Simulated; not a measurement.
System: Al₃GaN₄, space group P3m1 (No. 156) (cell built by us, not taken from a database).

Starting cell:
```xyz
8
Lattice="3.1512 0.0000 0.0000 -1.5756 2.7290 0.0000 0.0000 0.0000 10.1625" Properties=species:S:1:pos:R:3 pbc="T T T"
Al    1.5756    0.9097    0.0226
Al    1.5756    0.9097    5.0279
Al    0.0000    0.0000    2.5272
Ga    0.0000    0.0000    7.6161
N     1.5756    0.9097    1.9348
N     1.5756    0.9097    6.9393
N     0.0000    0.0000    4.4382
N     0.0000    0.0000    9.6031
```

Calculation: elastic stress-strain coefficients at zero temperature from small strains of the given cell, Voigt order xx yy zz yz xz xy, Cartesian axes of the cell vectors; plane waves with PAW datasets, Γ-centred k mesh. Level: PBE, no spin polarisation.

wave cutoff 420 eV; k mesh 12×12×4; occupations fixed; ions relaxed; strain amplitude 0.002.

What does the calculation give for the Young's modulus as a surface whose radius and colour give its value in each direction?

Over all directions E runs from 267 to 325 GPa, a ratio of 1.21. E is 307 GPa along x, 307 GPa along y and 325 GPa along z, and 273 GPa along the body diagonal x + y + z. The Hill averages are K = 188 GPa and G = 116 GPa, Poisson's ratio 0.24; K/G = 1.63.

Stiffness matrix C (GPa), Voigt order:
|  | xx | yy | zz | yz | xz | xy |
| --- | --- | --- | --- | --- | --- | --- |
| xx | 360.0 | 123.8 | 92.2 | 1.1 | 0.0 | 0.0 |
| yy | 123.8 | 360.0 | 92.2 | −1.1 | 0.0 | 0.0 |
| zz | 92.2 | 92.2 | 359.8 | 0.0 | 0.0 | 0.0 |
| yz | 1.1 | −1.1 | 0.0 | 103.4 | 0.0 | 0.0 |
| xz | 0.0 | 0.0 | 0.0 | 0.0 | 103.4 | 1.1 |
| xy | 0.0 | 0.0 | 0.0 | 0.0 | 1.1 | 118.1 |

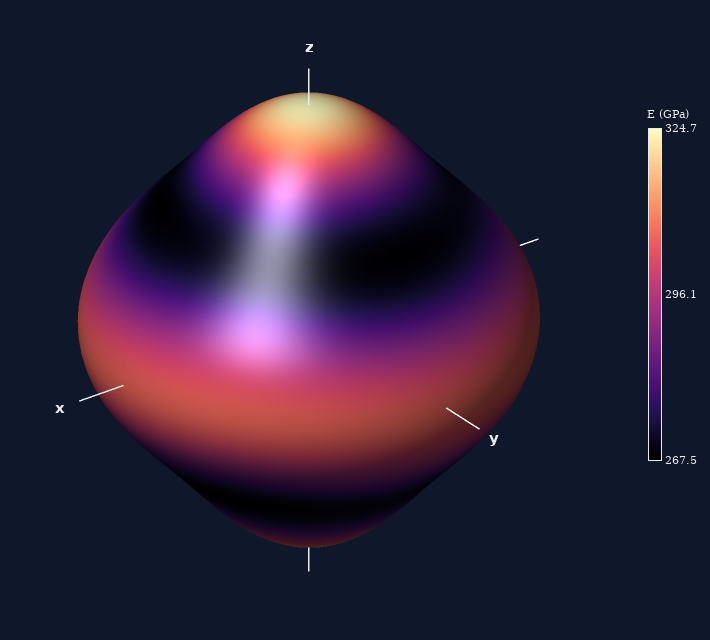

The PBE elastic-constant run behind this (8 atoms in its input) needed 8.8 min of wall time on 4 threads of Arm Neoverse V2, with a peak memory of 0.88 GiB. Command: `dft run input.yaml --threads 4 --pin off --max-ram 8192MiB --backend cpu --events-out ev --progress --plain --runs-dir out`. The host was shared, so the time is rough. The program was a development build.
